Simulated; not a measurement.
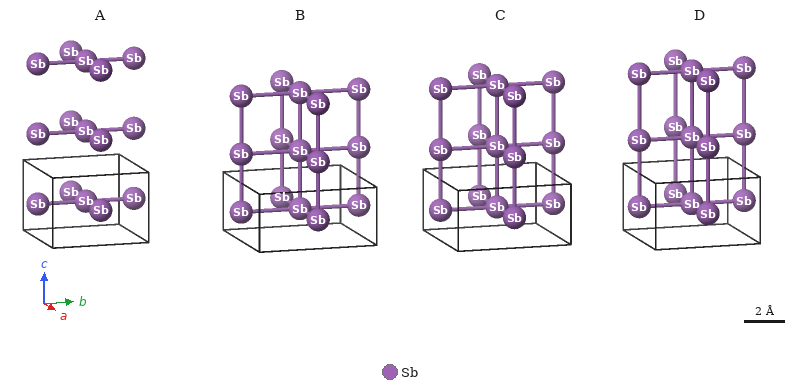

4 geometries from one relaxation of crystalline Sb (a generated structure, set up in P4/mmm) (coarse preliminary run), in shuffled order. The picture is a ball-and-stick view of the cell of the calculation, repeated 1 × 1 × 3 with one cell outlined, seen slightly off an axis.

These are results of an electronic-structure code, DFT PBE, scalar-relativistic, plane waves, PAW, not measurements. Set-up: plane-wave cutoff 420 eV; k-point mesh 4 × 4 × 6; occupations gaussian; smearing width 0.1 eV; no spin polarisation; cell and atoms relaxed; force threshold 0.04 eV/Å; at most 70 steps.

**Order the frames from highest to lowest energy.**

A, D, C, B. They are steps 0, 2, 4, 12, at +3.402 eV per cell of the calculation, +1.033 eV per cell of the calculation, +0.274 eV per cell of the calculation relative to the last. No atom moves by more than 0.005 Å relative to the cell. The volume changes by +24.0 %, with a = b 5.039 → 6.167 Å (+22.4 %), c 3.579 → 2.962 Å (−17.2 %). Near-neighbour distances that change, for instance: Sb–Sb 3.579 → 2.962 Å, Sb–Sb 2.519 → 3.083 Å. The space group stays P4/mmm (No. 123). The energy falls by 3.402 eV per cell of the calculation in 9 accepted moves (12 points after the start). All forces vanish by symmetry, so only the cell relaxes. The pressure goes from 22.97 to 0.08 GPa. The line search rejected the trial step at point 6 of the run, counted from 0. At 2 points the geometry stayed and the basis and grid were re-selected for the new cell (energy shift of 0.104 eV per cell of the calculation at most each time).

The PBE cell relaxation behind this (3 atoms in its input) took 82 s (wall time) on one thread of Arm Neoverse N1, with a peak memory of 0.37 GiB. Launch command: `dft run input.yaml --threads 1 --pin off --max-ram 2560MiB --backend cpu --events-out ev --progress --plain --runs-dir out`. The host was shared, so the time is rough. The program was a development build.
